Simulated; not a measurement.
# CuO: what the fields show

The calculation's input:

```
crystal:
  lattice:
    - [3.2172831276, 0.0, 0.0]
    - [0.0, 3.2172831276, 0.0]
    - [0.0, 0.0, 4.7107169375]
  atoms:
    - { symbol: Cu, position: [0.0, 0.0, 0.0] }
    - { symbol: Cu, position: [0.5, 0.5, 0.0] }
    - { symbol: O, position: [0.5, 0.0, 0.267] }
    - { symbol: O, position: [0.0, 0.5, 0.733] }
hamiltonian:
  xc: r2scan
  pseudopotentials: { kind: paw }
kpoints:
  mp_grid: { grid: [8, 8, 6] }
scf:
  occupations: { method: fermi_dirac, width: 0.05 }
output:
  forces: true
  stress: true
  eigenvalues: true
  write_density: true
  write_potential: true
  elf: true
  volumetric_format: npy
```

Run with:

```sh
dft run input.yaml --threads 2 --pin off --max-ram 5632MiB --backend cpu --events-out ev --progress --plain --runs-dir out
```

Below, planes, directions and counts refer to the conventional cell (a = 3.22 Å, b = 3.22 Å, c = 4.71 Å, α = 90.00°, β = 90.00°, γ = 90.00°).

Space group P4/nmm; a generated structure, not necessarily the stable one; not relaxed (largest force 1.9 eV/Å); computed pressure about 4 GPa in this cell.

Theory: Kohn-Sham DFT of a periodic cell, r2SCAN, built-in PAW.

The density is the valence pseudo-density of a PAW calculation; it isn't the true density close to the nuclei.

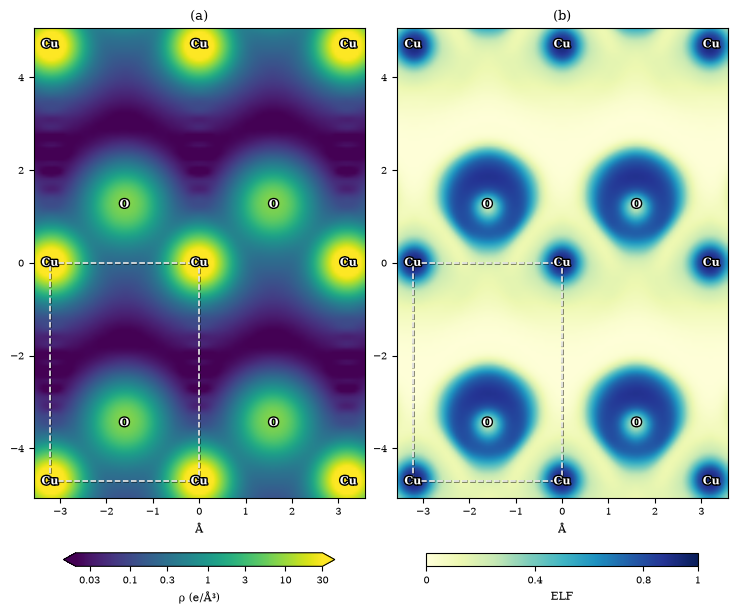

Figure 1. (a) valence electron density; (b) electron localisation function on the (010) plane of the conventional cell.

Read the bonding off the picture.

Answer. The plane passes through Cu and O nuclei. Cu–O (2.04 Å): ρ is about 0.54 e/Å³ halfway; the ELF peaks at about 0.80 in the valence shell of O, 0.6 Å from its nucleus, and is about 0.20 at the midpoint (no shared electron pair shows on this line). Between the atoms the lowest density in this plane is 0.005 e/Å³. The features right at Cu lie inside the PAW spheres, where the map follows smoothed inner orbitals and isn't to be read closely.

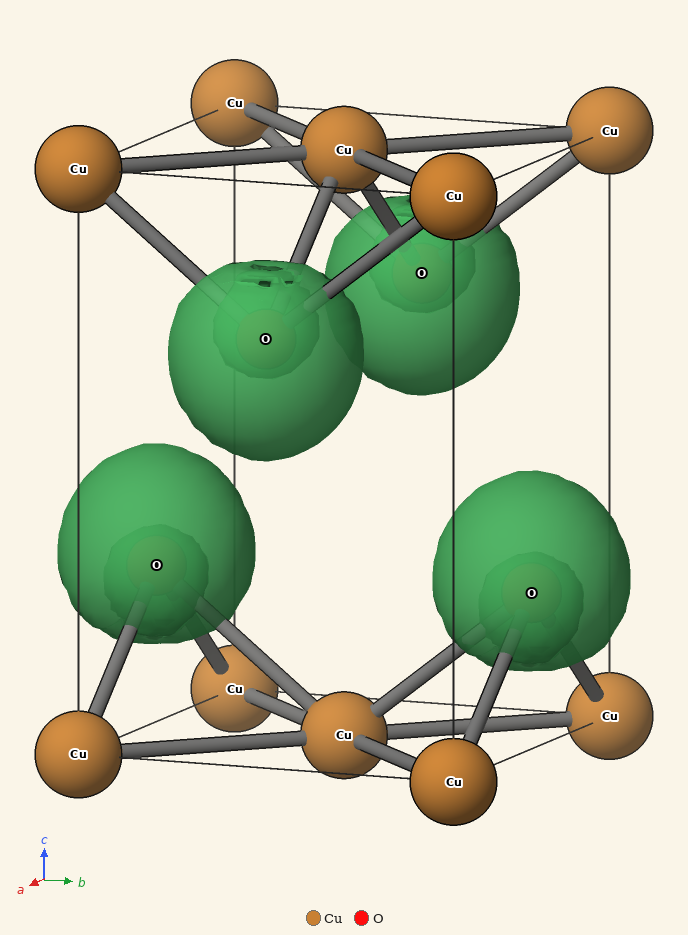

Figure 2. Isosurface of the electron localisation function at 0.75 (green), seen slightly off an axis. Only the valence region is drawn (cores and ρ < 0.01 e/Å³ removed). Sticks mark near contacts.

Describe the localisation domains.

Answer. The surface consists of two regions wrapped around O (the valence shell of each), counted in one cell of 4 atoms. Any copies at cell faces, edges or corners count once. Along the contacts the grid gives the following. Cu–Cu (2.27 Å): the ELF is about 0.15 at the midpoint; no localised pair shows between them.

Does the calculation give a band gap?

Answer. It has no gap at the Fermi level in this calculation; for some compounds with open d or f shells that is a failure of the functional, or of the magnetic order tried, and not a property.

Time and hardware: the r2SCAN single point behind this (4 atoms in its input) needed 7.6 s of wall time on 2 threads of Arm Neoverse V1, with a peak memory of 0.46 GiB. The host was shared, and the program was a development build.
